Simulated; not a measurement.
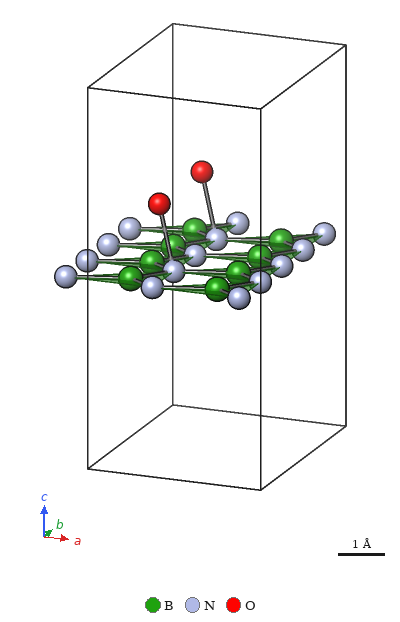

The structure as given in the input (polyhedral view of the 1 × 2 repeat of the cell, with the vacuum cut short, seen slightly off an axis; polyhedra are completed across the faces of the cell). An atom can appear more than once, as a periodic image.

**Run report: B₄N₄O, geometry relaxation (part 1 of 3)**

The run: geometry relaxation of B₄N₄O (slab, 9 atoms in the cell). Method and program: DFT PBE+D3(BJ), scalar-relativistic, plane waves, PAW, PAW set soft_1, spin-polarised.

The input holds or restrains some coordinates. Forces given for the steps count only the free coordinates.

**The input**
```yaml
crystal:
  lattice:
    - [5.0163563794, 1.0e-10, 0.0]
    - [-2.5081781898, 4.344292059, 0.0]
    - [0.0, 0.0, 15.5]
  atoms:
    - { symbol: B, position: [0.1666666667, 0.3333333333, 0.2580645161] }
    - { symbol: B, position: [0.1666666667, 0.8333333333, 0.2580645161] }
    - { symbol: B, position: [0.6666666667, 0.3333333333, 0.2580645161] }
    - { symbol: B, position: [0.6666666667, 0.8333333333, 0.2580645161] }
    - { symbol: "N", position: [0.3333333333, 0.1666666667, 0.2580645161] }
    - { symbol: "N", position: [0.3333333333, 0.6666666667, 0.2580645161] }
    - { symbol: "N", position: [0.8333333333, 0.1666666667, 0.2580645161] }
    - { symbol: "N", position: [0.8333333333, 0.6666666667, 0.2580645161] }
    - { symbol: O, position: [0.25, 0.6666666667, 0.3520729544], spin: 2.0 }
basis:
  ecutwfc: 420
kpoints:
  mp_grid: { grid: [6, 6, 1] }
hamiltonian:
  xc: pbe
  pseudopotentials: { kind: paw, paw: { folder: soft_1 } }
  dispersion: d3bj
scf:
  occupations: { method: gaussian, width: 0.05 }
output:
  forces: true
  eigenvalues: true
  populations: true
magnetization:
  spin_polarized: true
relax:
  adjacent_minimum: "off"
  f_tol: 0.025
  max_steps: 16
  constraints: [{ sites: [0, 1, 2, 3, 4, 5, 6, 7] }, { sites: [8], fix: xy }]
efield:
  axis: 3
  dipole_correction: true
  ramp_width: 0.04
```

Hardware: 1 thread of Intel Xeon @ 2.50GHz (Skylake/Cascade Lake), 32 GiB of memory available, shared host.

Launched with:
```bash
dft run input.yaml --threads 1 --pin off --max-ram 3072MiB --backend cpu --events-out ev --progress --plain --runs-dir out
```

**Log**
```
Engine: dft, x86_64-unknown-linux-gnu
Pseudopotentials: kind: paw
Pseudopotential: B, paw, valence charge 3, recommended cutoff 420 eV (normal), [file]
Pseudopotential: N, paw, valence charge 5, recommended cutoff 420 eV (normal), [file]
Pseudopotential: O, paw, valence charge 6, recommended cutoff 420 eV (normal), [file]
Functional definition: PBE
  parameter kappa = 0.804
  parameter beta = 0.06672455060314922
  exchange = pbe_x(kappa = kappa, mu = beta*pi^2/3)
  correlation = pbe_c(beta = beta)
Crystal: 9 atoms, lattice volume = 337.784 Å³
Basis set: ecut = 420 eV, 6645 PW (Γ), exchange–correlation on 72×72×216 points (8 copies of the dense FFT grid, shifted against one another)
Bands: 29, of which v1, the nominal top of the filled ones, is band 19 counted from 1 (18 counted from 0)
Symmetry: 1 space group operations
k-points: 20 of 36 (time reversal used)
Non-local potential: B, projectors of the file, l = 0: 2, l = 1: 2, l = 2: 1
Non-local potential: N, projectors of the file, l = 0: 2, l = 1: 2, l = 2: 1
Non-local potential: O, projectors of the file, l = 0: 2, l = 1: 2, l = 2: 1
PAW form: soft (Blöchl's): semilocal exchange-correlation on the pseudo side does not see the compensation charge
PAW one-centre angular grid: B, 110 points (default); XC on 64 Gauss nodes
PAW one-centre angular grid: N, 110 points (default); XC on 64 Gauss nodes
PAW one-centre angular grid: O, 110 points (default); XC on 64 Gauss nodes
Initial density: superposition of atomic densities (neutral atoms: chi_scale 0, normalization atom)
Starting moments: Σ|m| = 2 μB on 1 of 9 sites
Initial wavefunctions: pseudopotential atomic-orbital guess
Functional: x = pbe(κ = 0.804, μ = 0.2195149727645171), c = pbe(β = 0.06672455060314922)
SCF iter   1: F=—  HF=-2738.761237 eV  |F-HF|=—  |Δ(HF+E_count)|=         —  Δρ=5.23e-2 (↑4.56e-2 ↓5.23e-2)  dr2=1.93e1  dr2_m=2.49e0  M=0.000 μB ∫|m|=0.588 μB  β_m=0.30  ethr=3.10e-3  p=-0.000 e·Å  D=-3.71e-7 V/Å  ΔV_dip=0.00 eV  dr2_dipole=8.45e-2  V_vac-E_F(+/−)=7.69/7.69 eV  ⟨swp⟩=8.7  Hψ=6960  notcnv=0  defer=8
efield: sawtooth ramp at fractional position 0.7851 (placed from the atoms, in the widest stretch of the axis that holds none; the zero of the levels goes with the place), width 0.0400; the density the first Hamiltonian is built on has a dipole p = -0.000 e·Å; the dipole correction subtracts the counter field D = -3.71e-7 V/Å, which shifts the + side's vacuum level by +0.00 eV against the − side's; the planar-averaged density in the ramp window peaks in size at 2.7e-6 e/Å³
preconditioner: auto → Resta (q_TF=auto, 1.896 Å⁻¹)  ε∞=1.6  [insulator: Δε(μ)=2.155 eV  Ē_g=16.443 eV  σ=0.050 eV  W_gap=1.00  n_scr=50 (ndim 8)  ℏωp=12.3 eV  f_vac=0.695  D(μ)=0.00/eV (n_scr^D=0)  ε∞_Penn≈1.6  vacuum switching on, ρ_ref=2.0e-2 e/Å³]
spin=Collinear: Resta preconditioning applied to the charge; magnetization (m = ρ↑ − ρ↓) channel mixes plain (no charge-response kernel on spin).
SCF iter   2: F=—  HF=-2734.046588 eV  |F-HF|=—  |Δ(HF+E_count)|=    4.71e0  Δρ=3.08e-2 (↑2.75e-2 ↓3.08e-2)  dr2=4.13e0  dr2_m=1.39e0  M=0.000 μB ∫|m|=0.478 μB  β_m=0.30  ethr=3.10e-3  p=-0.124 e·Å  D=-6.65e-2 V/Å  ΔV_dip=1.03 eV  dr2_dipole=1.89e-2  V_vac-E_F(+/−)=6.93/5.89 eV  ⟨swp⟩=4.0  Hψ=3218  notcnv=0  defer=191  κ⁻¹=1.0e0(r=1)
SCF iter   3: F=—  HF=-2733.143077 eV  |F-HF|=—  |Δ(HF+E_count)|=   9.04e-1  Δρ=1.90e-2 (↑1.87e-2 ↓1.90e-2)  dr2=7.58e-1  dr2_m=7.81e-1  M=0.000 μB ∫|m|=0.390 μB  β_m=0.30  ethr=3.10e-3  p=-0.218 e·Å  D=-1.17e-1 V/Å  ΔV_dip=1.81 eV  dr2_dipole=9.43e-4  V_vac-E_F(+/−)=6.16/4.36 eV  ⟨swp⟩=4.0  Hψ=2443  notcnv=0  defer=173  κ⁻¹=2.5e-2(r=2)
SCF iter   4: F=—  HF=-2733.107835 eV  |F-HF|=—  |Δ(HF+E_count)|=   3.52e-2  Δρ=1.25e-2 (↑1.25e-2 ↓1.19e-2)  dr2=2.24e-2  dr2_m=4.47e-1  M=0.000 μB ∫|m|=0.308 μB  β_m=0.30  ethr=1.99e-3  p=-0.265 e·Å  D=-1.42e-1 V/Å  ΔV_dip=2.20 eV  dr2_dipole=1.51e-4  V_vac-E_F(+/−)=5.63/3.43 eV  ⟨swp⟩=4.9  Hψ=2443  notcnv=0  defer=139  κ⁻¹=6.3e-4(r=3)
SCF iter   5: F=—  HF=-2733.195753 eV  |F-HF|=—  |Δ(HF+E_count)|=   8.79e-2  Δρ=9.45e-3 (↑9.45e-3 ↓9.03e-3)  dr2=5.43e-3  dr2_m=2.62e-1  M=0.000 μB ∫|m|=0.246 μB  β_m=0.30  ethr=5.90e-5  p=-0.273 e·Å  D=-1.46e-1 V/Å  ΔV_dip=2.27 eV  dr2_dipole=3.15e-6  V_vac-E_F(+/−)=5.68/3.41 eV  ⟨swp⟩=3.4  Hψ=2226  notcnv=0  defer=123  κ⁻¹=4.1e-4(r=4)
SCF iter   6: F=—  HF=-2733.246400 eV  |F-HF|=—  |Δ(HF+E_count)|=   5.06e-2  Δρ=7.08e-3 (↑7.08e-3 ↓7.08e-3)  dr2=1.47e-3  dr2_m=1.54e-1  M=0.000 μB ∫|m|=0.196 μB  β_m=0.30  ethr=1.43e-5  p=-0.276 e·Å  D=-1.48e-1 V/Å  ΔV_dip=2.29 eV  dr2_dipole=9.92e-6  V_vac-E_F(+/−)=5.71/3.42 eV  ⟨swp⟩=2.1  Hψ=1888  notcnv=0  defer=122  κ⁻¹=1.1e-4(r=5)
SCF iter   7: F=—  HF=-2733.275535 eV  |F-HF|=—  |Δ(HF+E_count)|=   2.91e-2  Δρ=5.48e-3 (↑5.48e-3 ↓5.41e-3)  dr2=9.25e-5  dr2_m=9.17e-2  M=0.000 μB ∫|m|=0.157 μB  β_m=0.30  ethr=3.87e-6  p=-0.279 e·Å  D=-1.49e-1 V/Å  ΔV_dip=2.31 eV  dr2_dipole=1.56e-6  V_vac-E_F(+/−)=5.72/3.41 eV  ⟨swp⟩=2.2  Hψ=1897  notcnv=0  defer=122
Mixer restart at iter 7: flushing history
spin-set hold released at iteration 7 (site moments contracting): the magnetisation degrees of freedom join the quasi-Newton model from the next iteration; the mixer history was flushed
SCF iter   8: F=—  HF=-2733.292474 eV  |F-HF|=—  |Δ(HF+E_count)|=   1.69e-2  Δρ=4.23e-3 (↑4.20e-3 ↓4.23e-3)  dr2=5.12e-5  dr2_m=5.50e-2  M=0.000 μB ∫|m|=0.126 μB  β_m=0.63  ethr=4.11e-8  p=-0.278 e·Å  D=-1.49e-1 V/Å  ΔV_dip=2.31 eV  dr2_dipole=4.45e-7  V_vac-E_F(+/−)=5.73/3.42 eV  ⟨swp⟩=22.1  Hψ=9969  notcnv=0
density mixer auto → msr1: gapped (density of states about μ 0.01 of a free-electron gas's, 50 screened modes)
SCF iter   9: F=—  HF=-2733.318628 eV  |F-HF|=—  |Δ(HF+E_count)|=   2.62e-2  Δρ=7.02e-4 (↑7.02e-4 ↓2.32e-4)  dr2=2.47e-3  dr2_m=3.87e-4  M=0.000 μB ∫|m|=0.016 μB  β_m=0.57  ethr=1.35e-7  p=-0.282 e·Å  D=-1.51e-1 V/Å  ΔV_dip=2.35 eV  dr2_dipole=1.62e-4  V_vac-E_F(+/−)=5.75/3.41 eV  ⟨swp⟩=4.4  Hψ=3488  notcnv=0  defer=24
SCF iter  10: F=—  HF=-2733.318380 eV  |F-HF|=—  |Δ(HF+E_count)|=   2.48e-4  Δρ=3.38e-4 (↑2.02e-4 ↓3.38e-4)  dr2=2.90e-4  dr2_m=1.84e-4  M=0.000 μB ∫|m|=0.010 μB  β_m=0.63  ethr=1.35e-7  p=-0.277 e·Å  D=-1.48e-1 V/Å  ΔV_dip=2.30 eV  dr2_dipole=1.93e-5  V_vac-E_F(+/−)=5.75/3.45 eV  ⟨swp⟩=3.2  Hψ=2590  notcnv=0  defer=41
SCF iter  11: F=—  HF=-2733.318502 eV  |F-HF|=—  |Δ(HF+E_count)|=   1.23e-4  Δρ=1.21e-4 (↑1.14e-4 ↓1.21e-4)  dr2=8.41e-6  dr2_m=4.09e-5  M=0.000 μB ∫|m|=0.005 μB  β_m=0.82  ethr=1.35e-7  p=-0.278 e·Å  D=-1.49e-1 V/Å  ΔV_dip=2.31 eV  dr2_dipole=3.17e-7  V_vac-E_F(+/−)=5.75/3.44 eV  ⟨swp⟩=2.4  Hψ=1827  notcnv=0  defer=41
SCF iter  12: F=—  HF=-2733.318552 eV  |F-HF|=—  |Δ(HF+E_count)|=   4.97e-5  Δρ=5.54e-5 (↑3.23e-5 ↓5.54e-5)  dr2=2.10e-5  dr2_m=1.39e-6  M=0.000 μB ∫|m|=0.001 μB  β_m=0.63  ethr=2.21e-8  p=-0.278 e·Å  D=-1.49e-1 V/Å  ΔV_dip=2.31 eV  dr2_dipole=2.98e-8  V_vac-E_F(+/−)=5.75/3.44 eV  ⟨swp⟩=12.1  Hψ=6566  notcnv=0
iter 13 did not close the SCF: its close was put off for a magnetic moment that had not settled (scf_convergence_deferred on its scf_iter line)
SCF iter  13: F=-2733.318547 eV  HF=-2733.318547 eV  |F-HF|=9.80e-8  |Δ(HF+E_count)|=   5.00e-6  Δρ=8.53e-6 (↑6.31e-6 ↓8.53e-6)  dr2=6.14e-8  dr2_m=1.57e-7  M=0.000 μB ∫|m|=0.000 μB  β_m=0.81  ethr=2.21e-8  p=-0.278 e·Å  D=-1.49e-1 V/Å  ΔV_dip=2.31 eV  dr2_dipole=4.03e-12  V_vac-E_F(+/−)=5.75/3.44 eV  ⟨swp⟩=4.9  Hψ=5061  notcnv=0
iter 14 did not close the SCF: its close was put off for a magnetic moment that had not settled (scf_convergence_deferred on its scf_iter line)
SCF iter  14: F=-2733.318547 eV  HF=-2733.318547 eV  |F-HF|=8.28e-8  |Δ(HF+E_count)|=   2.04e-7  Δρ=3.91e-6 (↑3.91e-6 ↓3.44e-6)  dr2=1.11e-7  dr2_m=1.24e-8  M=0.000 μB ∫|m|=0.000 μB  β_m=0.69  ethr=1.62e-10  p=-0.278 e·Å  D=-1.49e-1 V/Å  ΔV_dip=2.31 eV  dr2_dipole=8.62e-11  V_vac-E_F(+/−)=5.75/3.44 eV  ⟨swp⟩=2.0  Hψ=3970  notcnv=0
SCF iter  15: F=-2733.318547 eV  HF=-2733.318547 eV  |F-HF|=3.82e-11  |Δ(HF+E_count)|=   1.93e-8  Δρ=6.04e-7 (↑6.01e-7 ↓6.04e-7)  dr2=9.95e-10  dr2_m=8.93e-10  M=0.000 μB ∫|m|=0.000 μB  ethr=1.62e-10  p=-0.278 e·Å  D=-1.49e-1 V/Å  ΔV_dip=2.31 eV  dr2_dipole=3.59e-15  V_vac-E_F(+/−)=5.75/3.44 eV  ⟨swp⟩=2.0  Hψ=3695  notcnv=0
WARN: the starting moments were not kept: the SCF closed with an absolute magnetisation of 2.7e-5 μB, where they sum to 2 μB in size (1 site). That is at most 0.1 of that sum. Measured as dr2_m measures the in/out step, that magnetisation stands 1.5e-10 eV from none, at or under the dr2_threshold of 1.6e-5 eV: it is no larger than a step whose dr2_m would equal this threshold. The system may hold no moment; this SCF shows only that its start led to no more than that. To try another start: raise the starting moments (crystal.atoms[].spin, magnetization.per_species, magnetization.initial_magnetization, or on a non-collinear deck that types none of these the spinor_matrix: blocks that start its atoms; where the total moment is fixed, keep their sum and leave initial_magnetization as it is; typed ones take the place of any that the run laid by itself, positive ones on a crystal's lanthanoids without a Hubbard term where scf.initial_density.shell_occupations: [] is typed) or, if the notice of its spin-set hold's release reads "site moments contracting" or "site moments show no strong build", lengthen the hold (scf.mixing.spin_hold: { on: { confirm: 4 } }). Each may lead to a state that holds a moment. A second SCF, from the converged charge density, with the starting moments and any scf.initial_density.shell_occupations laid on it anew, would have followed, and was not run: the deck does not ask for one (magnetization.retry_lost_moments is false, the default). To let it run, set magnetization.retry_lost_moments: true and run the deck again, where that key's refused combinations let it; where memory then withholds it, that run's warning says so.
SCF 1 converged in 15 iterations: F = -2733.318547 eV  dr2 = 9.95e-10
  greatest PAW one-centre occupation: 0.883 electrons in one spin orbital (limit 2), on the O atom at site 8 (counted from 0), in its partial waves of l = 0
relax step   1: F+E_penalty+E_count = -2733.31854725 eV  Δ(F+E_penalty+E_count) = +0.000e0 eV  max|allowed force component| = 5.503e-2 eV/Å  Δτ_max = 0.0000 Å  (15 SCF iters, dr2 threshold 1.56e-5 eV, accepted)
Initial density: handed on by an earlier stage of this run
Starting moments: Σ|m| = 2 μB on 1 of 9 sites; this step starts from the density that it was given
Initial wavefunctions: those handed on with the density
iter 1 solved again at ethr=4.24e-8 eV; its pass at ethr=3.10e-3 eV (dr2=1.61e-5 eV) is discarded
```

Time and hardware: the PBE+D3(BJ) relaxation behind this (9 atoms in its input) needed 2.2 min of wall time on one thread of Intel Xeon Platinum 8259CL (Skylake/Cascade Lake). The machine was shared, so the time is rough. The program was a development build.
